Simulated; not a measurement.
The compound is ThSi₂Au₂ (space group I4/mmm, No. 139), taken as the geometry relaxed at fixed volume with the program, DFT PBE, scalar-relativistic, plane waves, PAW.

```
Th Au Si
1.0
     4.28750    0.00000    0.00000
     0.00000    4.28750    0.00000
     0.00000    0.00000   10.11875
Th Au Si
2 4 4
Cartesian
  0.0000 0.0000 0.0000
  2.1437 2.1437 5.0594
  0.0000 2.1437 2.5297
  2.1437 0.0000 2.5297
  2.1437 0.0000 7.5891
  0.0000 2.1437 7.5891
  0.0000 0.0000 3.9171
  2.1437 2.1437 1.1422
  2.1437 2.1437 8.9765
  0.0000 0.0000 6.2016
```

Bonds are taken as Au–Si below 2.9 Å and Si–Si below 2.6 Å; Th is left out of the net, as the electropositive filling of the structure. Simplification: prune 0- and 1-connected atoms, fold 2-connected ones into links.

What net does this leave?

The result is a binodal (4,5)-connected, three-periodic net: Au is a 4-connected node; Si is a 5-connected node, in the ratio 1:1. It is the tcs net, known from the Cr-Si framework of the ThCr2Si2 type with its Si-Si bonds. It is a single net, without interpenetration.

```csv
node,links,point symbol,coordination sequence
Au,4,4⁴·6²,4 12 26 40 64 98
Si,5,4⁴·6⁶,5 12 24 44 65 90
```

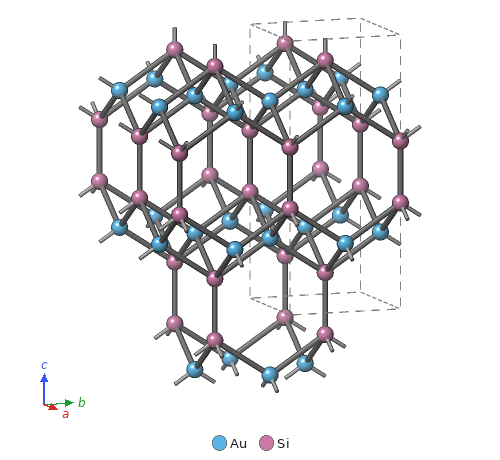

Nodes are coloured by topological kind. Short stubs are edges that leave the cut-out.

A run of the PBE fixed-volume relaxation behind this (5 atoms in its input) took 16 s on 4 threads of Arm Neoverse V2, with a peak memory of 0.62 GiB. Command: `dft run input.yaml --threads 4 --pin off --max-ram 8192MiB --backend cpu --events-out ev --progress --plain --runs-dir out`. The host was shared, so the time is rough. The program was a development build.
